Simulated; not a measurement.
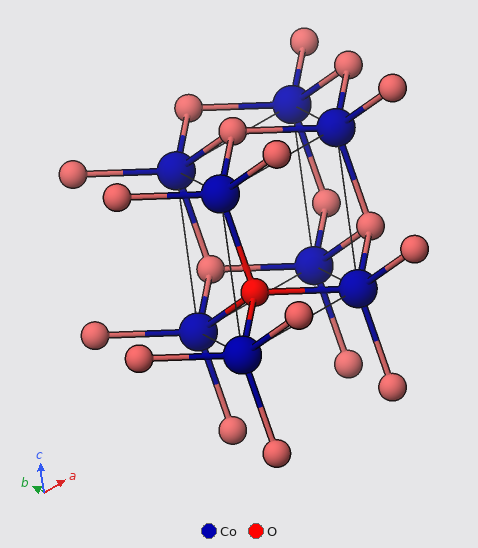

This ball-and-stick model is shown slightly off an axis. The simulation cell is outlined; an atom on or near a face, edge or corner is repeated at each equivalent position. Bonded neighbours in the next cells are drawn too, in fainter colours.

```yaml
crystal:
  lattice:
    - [0.00000, 2.26284, 2.26284]
    - [2.26284, 0.00000, 2.26284]
    - [2.26284, 2.26284, 0.00000]
  atoms:
    - { symbol: Co, position: [0.00000, 0.00000, 0.00000] }
    - { symbol: O, position: [0.25000, 0.25000, 0.25000] }
```

Method used: DFT, PAW plane waves, PBE+U. It ran with plane waves up to 420 eV, Brillouin-zone sampling on a 9×9×9 mesh, Gaussian smearing of 0.07 eV, U_eff = 6.98 eV on Co d, collinear spins. The state is ferromagnetic. The pressure of the cell is 17 GPa.

Give the Bader charge of each element.

Answer. Co +1.29 e; O -1.29 e.

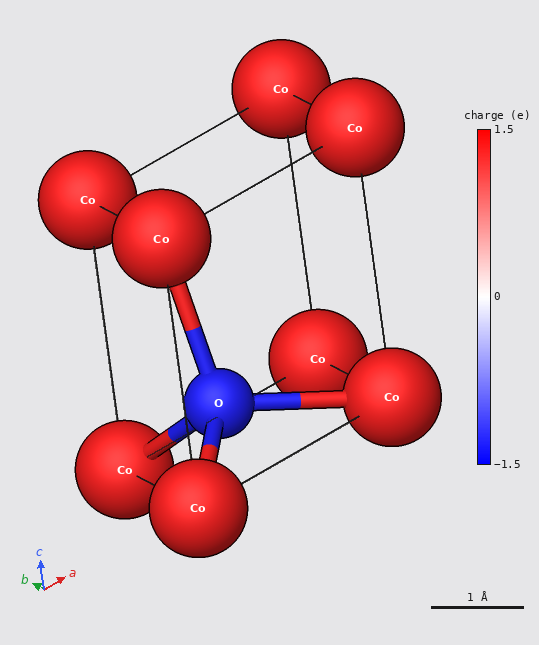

The atoms coloured by those charges.

Where the cell comes from: a generated cell, made by putting these elements into a known structure type (the compound may or may not exist in this form). No relaxation was applied. A calculation with the program used it as input.

At this level of theory the cell isn't at rest (compressed, at 17 GPa), so its distances can differ from those at equilibrium, the more so the softer the solid, and its magnetic state may change on relaxation.

Time and hardware: the run behind this (2 atoms in its input) needed 15 s of wall time on one thread of AMD EPYC 9R45 (Zen 5). Launch command: `dft run input.yaml --threads 1 --pin off --max-ram 2560MiB --backend cpu --events-out ev --progress --plain --runs-dir out`. The host was shared, and the program was a development build.
